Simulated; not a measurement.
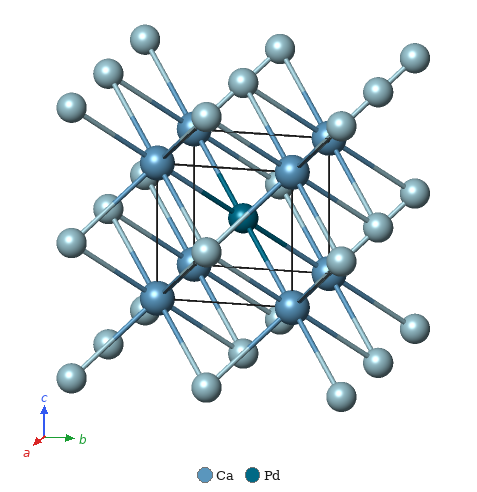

Ball-and-stick representation of a periodic structure, projected slightly off an axis. The lines enclose the simulation cell; boundary atoms appear with their images. Bonded atoms from the next cells complete the picture, in fainter colours.

Input for the calculation:
```yaml
crystal:
  lattice:
    - [3.5360006843, 0.0, 0.0]
    - [0.0, 3.5360006843, 0.0]
    - [0.0, 0.0, 3.5355208351]
  atoms:
    - { symbol: Ca, position: [0.0, 0.0, 0.0] }
    - { symbol: Pd, position: [0.5, 0.5, 0.5] }
basis:
  ecutwfc: 420
kpoints:
  mp_grid: { grid: [16, 16, 16] }
  band_path:
    path:
      - [[0.0, 0.0, 0.0], [0.0, 0.50002262, 0.0], [0.50002262, 0.50002262, 0.0], [0.0, 0.0, 0.0], [0.50002262, 0.50002262, 0.49995476], [0.0, 0.50002262, 0.0]]
      - [[0.50002262, 0.50002262, 0.49995476], [0.50002262, 0.50002262, 0.0]]
    npoints: 14
hamiltonian:
  xc: pbe
scf:
  occupations: { method: gaussian, width: 0.1 }
  n_extra_bands: 6
output:
  forces: true
  stress: true
  eigenvalues: true
  populations: true
  dos: { projected: true, de: 0.02, nscf_kmesh: { grid: [20, 20, 20] } }
  bader: true
  write_density: true
  write_potential: true
  elf: true
  volumetric_format: npy
```
Run as:
```sh
dft run input.yaml --threads 1 --pin off --max-ram 2048MiB --backend cpu --events-out ev --progress --plain --runs-dir out
```

The calculation used an electronic-structure code, DFT PBE, scalar-relativistic, plane waves, PAW, with plane waves up to 420 eV, k-grid 16×16×16, Gaussian smearing of 0.1 eV, no spin polarisation.

How charged are the atoms, by the Bader scheme?

Ca +1.28 e; Pd -1.28 e.

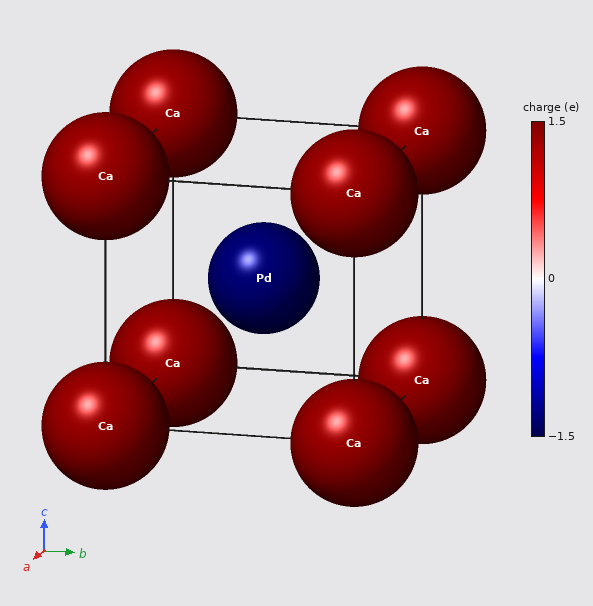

The atoms coloured by those charges.

It goes back to a structure type filled with these elements by a generator (whether the compound takes this form wasn't checked). Earlier steps of the study may have refined or changed the cell and positions. It went into a calculation with the program.

The PBE single point behind this (2 atoms in its input) took 41 s (wall time) on one thread of Arm Neoverse V1, with a peak memory of 0.64 GiB. The host was shared, so the time is rough. The program was a development build.
